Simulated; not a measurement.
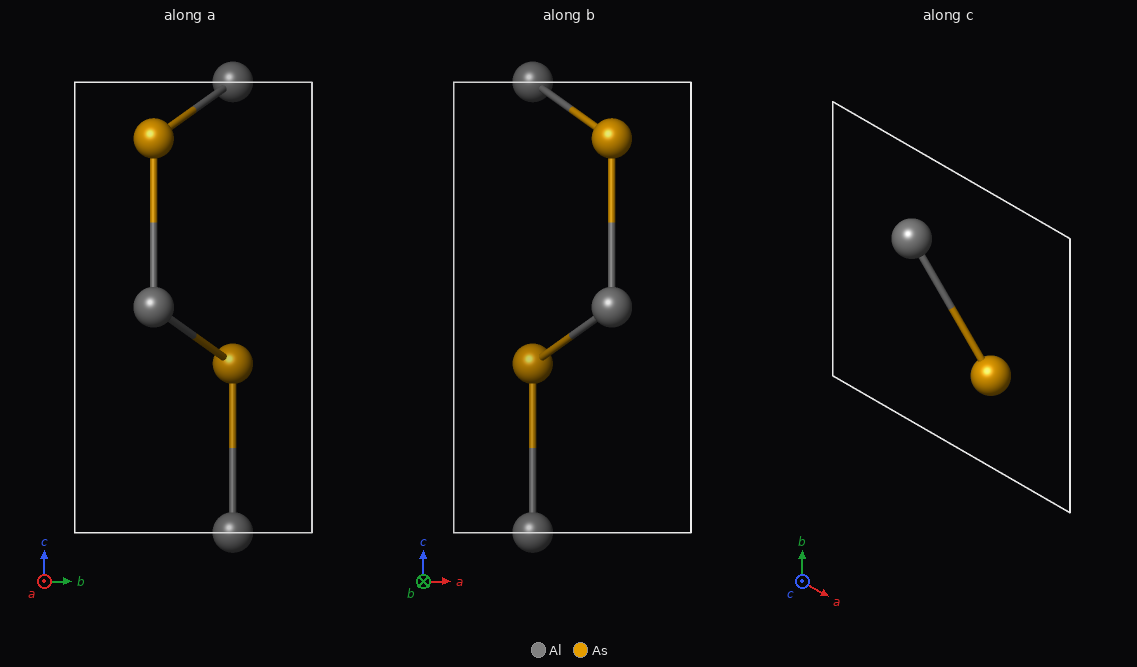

Drawn in the ball-and-stick manner and seen along the a axis, along the b axis and along the c axis. The lines enclose the conventional unit cell; boundary atoms appear with their images.

Lattice parameters: a = 4.042 Å, b = 4.042 Å, c = 6.643 Å, α = 90.00°, β = 90.00°, γ = 120.00°.

Transcribe the picture into a table of Wyckoff sites.

Space group P6_3mc (No. 186).
```tsv
atom	site	x	y	z
Al	2b	0.3333	0.6667	0.0007
As	2b	0.3333	0.6667	0.3753
```

The starting point was a structure type filled with these elements by a generator (whether the compound takes this form wasn't checked). Relaxation method: unnamed code, DFT, PBE, PAW with the program's default frozen-core files, scalar-relativistic.

Cost: the run behind this (4 atoms in its input) took 44 s of wall time on one thread of Arm Neoverse V2, with a peak memory of 0.41 GiB. The host was shared with other jobs. The program was a development build.
